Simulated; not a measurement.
SrCd

```xyz
8
Lattice="6.8199 0.0000 0.0000 0.0000 6.8199 0.0000 0.0000 0.0000 6.8199" Properties=species:S:1:pos:R:3 pbc="T T T"
Sr    0.0000    0.0000    0.0000
Sr    3.4099    3.4099    0.0000
Sr    3.4099    0.0000    3.4099
Sr    0.0000    3.4099    3.4099
Cd    3.4099    0.0000    0.0000
Cd    0.0000    3.4099    0.0000
Cd    0.0000    0.0000    3.4099
Cd    3.4099    3.4099    3.4099
```

Space group Fm-3m; a structure generated by program, which may or may not match a known phase.

All numbers below come from DFT PBE, scalar-relativistic, plane waves, PAW.

### What will maps of the valence pseudo-density and electron localisation function show?

Sr–Cd (3.41 Å): the density is about 0.09 e/Å³ at the midpoint; the ELF is about 0.15 at the midpoint (no shared electron pair shows on this line).

### Does the calculation give a band gap?

It has no gap at the Fermi level in this calculation.

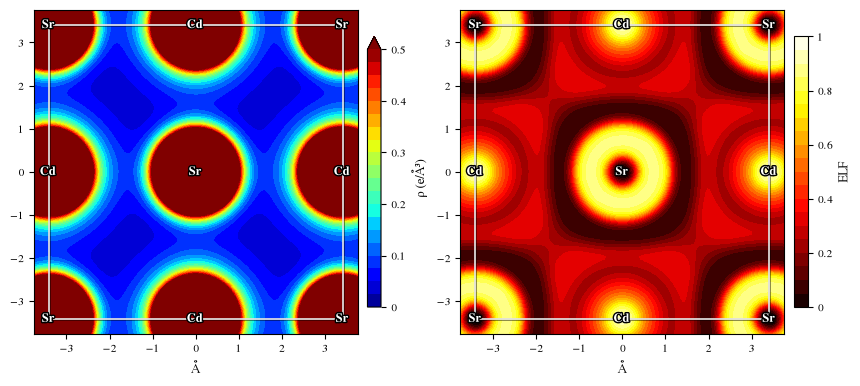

Computed valence pseudo-density and electron localisation function on the (001) plane of the conventional cell, in this order. 

Run time: the PBE cell relaxation behind this (2 atoms in its input) took 23 s of wall time on one thread of Arm Neoverse V1, with a peak memory of 0.44 GiB. The host was shared, so the time is rough. The program was a development build.
